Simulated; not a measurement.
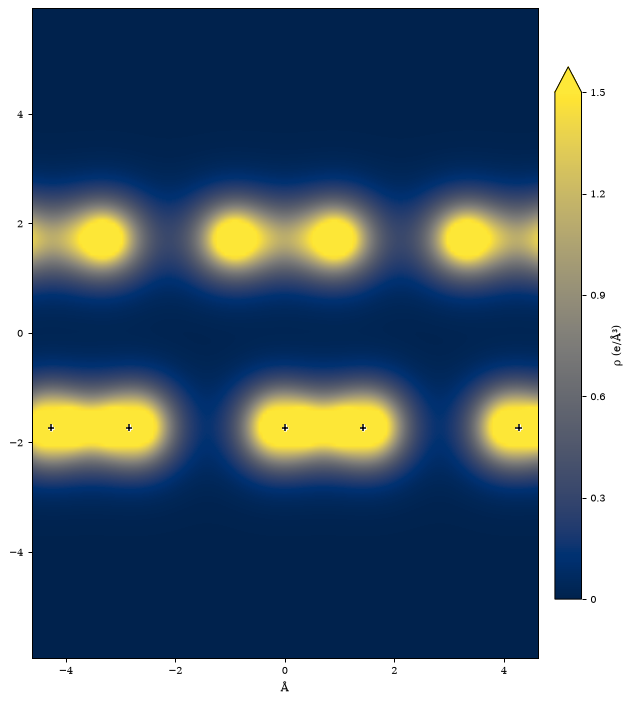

The valence electron density on a plane through atoms (crosses mark nuclei in the plane).

The calculation used DFT PBE+D3(BJ), scalar-relativistic, plane waves, PAW.

Candidates:
A. C (slab), a = 2.47 Å, b = 2.47 Å, c = 17.50 Å, α = 90.00°, β = 90.00°, γ = 120.00°. 
B. InP (slab), a = 4.20 Å, b = 4.20 Å, c = 18.51 Å, α = 90.00°, β = 90.00°, γ = 120.00°. 

Which system is this?

Answer. Candidate A: C on the (110) plane of the calculation cell, a cut from vacuum to vacuum, which holds C. C–C (1.42 Å): ρ at the midpoint is about 2 e/Å³.

Of two timed runs behind this, the shorter needed 15 s of wall time and the longer 31 s, on one thread of AMD EPYC 9R45 (Zen 5) or Intel Xeon 6975P-C (Granite Rapids). Shared hosts; development build.
